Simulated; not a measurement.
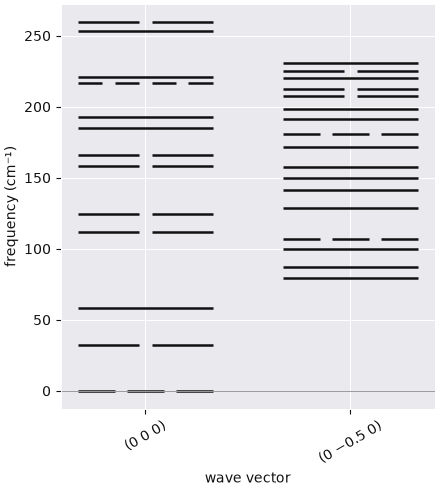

Plotted: phonon frequencies at several wave vectors (in fractions of the reciprocal vectors of the given cell). Imaginary frequencies are drawn as negative.

Calculation: harmonic phonon frequencies at the irreducible points of a q mesh with atoms at rest in the given cell, q in fractions of the reciprocal cell vectors, no long-range term at q = 0, imaginary frequencies are negative, the first points where there are many; plane waves with PAW datasets. Level: PBE, no spin polarisation.

### For which of these solids was it computed?
A. Al₃GaAs₄, Pmm2 (No. 25), 23.6 Å³/atom
B. NaTaSe₂, P6_3/mmc (No. 194), 20.6 Å³/atom
C. In₃Sb₂As, P3m1 (No. 156), 34.2 Å³/atom

B, NaTaSe₂: modes from 0.0 to 259.7 cm⁻¹. The others give: Al₃GaAs₄, modes from 0.0 to 366.5 cm⁻¹; In₃Sb₂As, modes from 0.0 to 192.6 cm⁻¹.

For Al₃GaAs₄, limits of the calculation: response not fully shown to be converged on the k mesh; vibrations at or below zero.

For In₃Sb₂As, limits of the calculation: metal sensitive to the k mesh; vibrations at or below zero.

For NaTaSe₂, limits of the calculation: a crossing between the sampled k points may be missed.

Run times: 3 timed runs behind this (PBE phonon) needed 8.1 to 19 min of wall time each, on 4 threads of various Intel Xeon processors. Launch command: `dft run input.yaml --threads 4 --pin off --max-ram 8192MiB --backend cpu --events-out ev --progress --plain --runs-dir out`. The hosts were shared, so the times are rough. The program was a development build.
